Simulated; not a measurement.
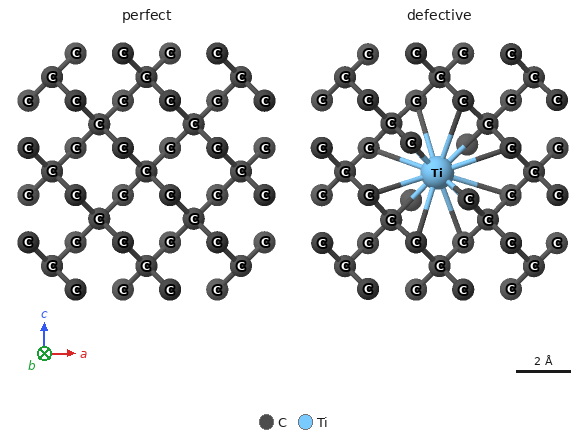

Left: perfect C. Right: the same region with one point defect, after relaxing the atoms in a supercell of 64 sites. The picture is a ball-and-stick view of the atoms within 5.4 Å of one point, in a slice 3.4 Å thick across the line of sight, seen along the b axis.

Computed with DFT, PBEsol, PAW, plane waves. (plane-wave cutoff 420 eV; k-point mesh 1 × 1 × 1; mesh shifted by (0.25, 0.25, 0.25); collinear spin) Fermi-Dirac smearing of 0.01 eV. A uniform background neutralises the charged cell. The axes drawn are those of the host's conventional cell.

What kind of defect was made?

Answer. A carbon atom is replaced by titanium.

The charge state of the cell is −1.

How does the lattice respond?

Answer. In the host the C atom has 4 C at 1.54 Å; the Ti atom ends with 4 C at 1.82 to 1.88 Å. Of the host's atoms, a carbon atom moves furthest from its site, by 0.33 Å. The Ti atom itself moves about 0.11 Å from where it was put, the exact value depending on how a shift of the host is counted. The cell's net moment is 1.00 μB.

Limits of the set-up: the periodic images lie only 7.1 Å apart, so the values are limited by the cell's size; the cell is charged, on a uniform background, and energies carry no finite-size correction.

Timing: the PBEsol relaxation behind this (64 atoms in its input) took 63 s of wall time on 7 threads of Arm Neoverse V2. The command was `dft run in.yaml --threads 7 --pin off --max-ram 26600MiB --runs-dir r --events-out ev --progress --plain`. The machine was shared, and the program was a development build.
